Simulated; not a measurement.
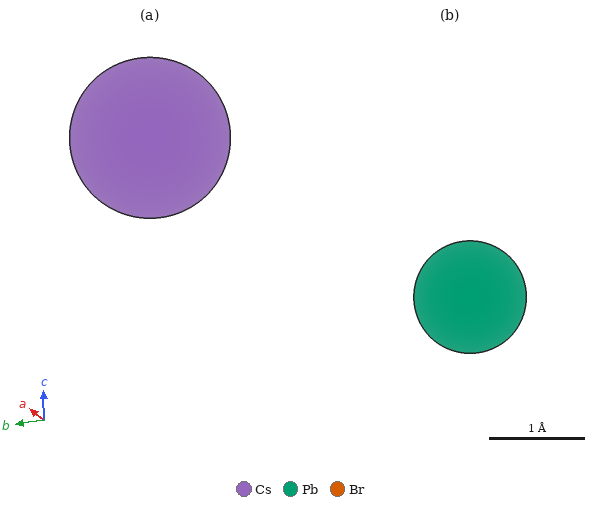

Left: perfect CsPbBr$_{3}$. Right: the same region with one point defect, after relaxing the atoms in a supercell of 40 sites. A ball-and-stick model of the atoms within 3.3 Å of one point, seen from a free direction.

All numbers below come from an electronic-structure code, DFT, PBEsol, PAW, plane waves. Set-up: plane-wave cutoff 420 eV; k-point mesh 1 × 1 × 1; mesh shifted by (0.25, 0.25, 0.25); no spin polarisation. Fermi-Dirac smearing of 0.01 eV. A uniform background neutralises the charged cell. The axes drawn are those of the host's conventional cell.

Question: What kind of defect was made?

Answer: A caesium atom is replaced by lead.

The charge state of the cell is +1.

Question: How does the lattice respond?

Answer: The Pb atom ends with 6 Br at 2.88 to 3.40 Å. Of the host's atoms, a bromine atom moves furthest from its site, by 1.03 Å. The Pb atom itself moves about 1.70 Å from where it was put, the exact value depending on how a shift of the host is counted.

Limits of the set-up: the cell is charged, on a uniform background, and energies carry no finite-size correction.

Timing: the PBEsol relaxation behind this (40 atoms in its input) took 3.6 min of wall time on 7 threads of Arm Neoverse V2. Launch command: `dft run in.yaml --threads 7 --pin off --max-ram 13300MiB --runs-dir r --events-out ev --progress --plain`. The machine was shared, so the time is rough. The program was a development build.
